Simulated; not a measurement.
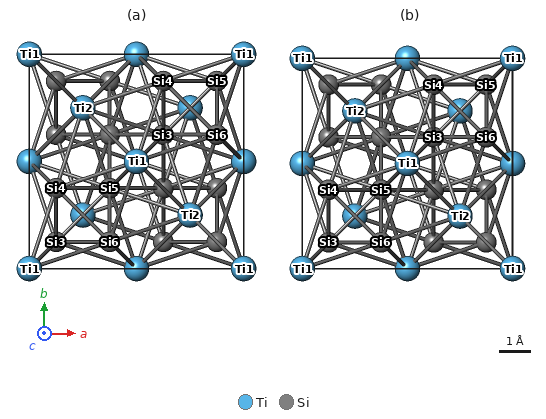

The structure of a crystal of TiSi$_{2}$ (built on the cubic Laves (C15) type) (coarse preliminary run) before (left) and after (right) a relaxation, at one scale.

Style: ball-and-stick. Shown: the conventional cell (4 times the calculation's cell), along the c axis. Lengths and directions refer to the drawn axes.

Case: cubic Laves (C15) type (Fd-3m, No. 227).

Theory: DFT r2SCAN, scalar-relativistic, plane waves, PAW.

Input
```yaml
crystal:
  lattice:
    - [0.0, 3.4969723051, 3.4969723051]
    - [3.4969723051, 0.0, 3.4969723051]
    - [3.4969723051, 3.4969723051, 0.0]
  atoms:
    - { symbol: Ti, position: [0.0, 0.0, 0.0] }
    - { symbol: Ti, position: [0.25, 0.25, 0.25] }
    - { symbol: Si, position: [0.625, 0.625, 0.625] }
    - { symbol: Si, position: [0.125, 0.625, 0.625] }
    - { symbol: Si, position: [0.625, 0.625, 0.125] }
    - { symbol: Si, position: [0.625, 0.125, 0.625] }
basis:
  ecutwfc: 500
kpoints:
  mp_grid: { grid: [4, 4, 4] }
hamiltonian:
  xc: r2scan
scf:
  occupations: { method: gaussian, width: 0.1 }
  lower_state_search: "off"
output:
  forces: true
  stress: true
  eigenvalues: true
relax:
  adjacent_minimum: "off"
  f_tol: 0.04
  max_steps: 70
  cell: { stress_tol: 0.4 }
```

Run as
```bash
dft run input.yaml --threads 1 --pin off --max-ram 3072MiB --backend cpu --events-out ev --progress --plain --runs-dir out
```

What changed between the two?

Over 2 accepted moves (3 points after the start) the energy falls by 20.4 meV per atom. All forces vanish by symmetry, so only the cell relaxes. The pressure goes from −7.75 to 0.06 GPa. At 1 point the geometry stayed and the basis and grid were re-selected for the new cell (energy shift of 0.2 meV per atom at most each time). The atoms keep their places relative to the cell (all moves are under 0.005 Å). The drawn cell changes as follows: a = b = c 6.994 → 6.860 Å (−1.9 %); the volume changes by −5.6 %. Near-neighbour distances that change, for instance: Ti1–Ti2 3.028 → 2.971 Å, Ti1–Si3 2.900 → 2.844 Å, Si3–Si4 2.473 → 2.425 Å. The space group stays Fd-3m (No. 227). Cost: 17 s on 1 thread of Arm Neoverse V2 (shared host), peak memory 0.61 GiB.
